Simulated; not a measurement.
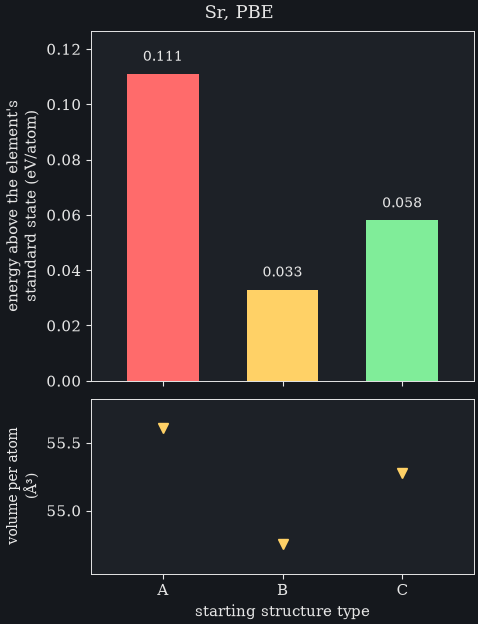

The picture above shows the energy above the element's standard state of each starting structure type, with the volume per atom below, for Sr. The labels are replaced by letters. In alphabetical order the cases are: Ga type; Hg type; S type.

Calculation: a formula put on the sites of a structure type, uncorrected energy per atom over the elements' standard states (H N O F Cl as gases), plane-wave PAW DFT, cell and atoms relaxed at 0 K and 0 GPa, spin start parallel or as listed, metals to 4 meV/atom. Level: PBE, no spin polarisation.

```
    setting   value
wave cutoff  420 eV
```

The names give the starting types; a cell can relax into another structure.

Which letter stands for which starting structure type?

A: S type (0.111 eV/atom); B: Ga type (0.033 eV/atom); C: Hg type (0.058 eV/atom).

Run times: 3 timed runs behind this (PBE cell relaxation; inputs of 2 to 6 atoms) needed 31 s to 2.2 min of wall time each, on one thread (processor not recorded). The program was a development build.
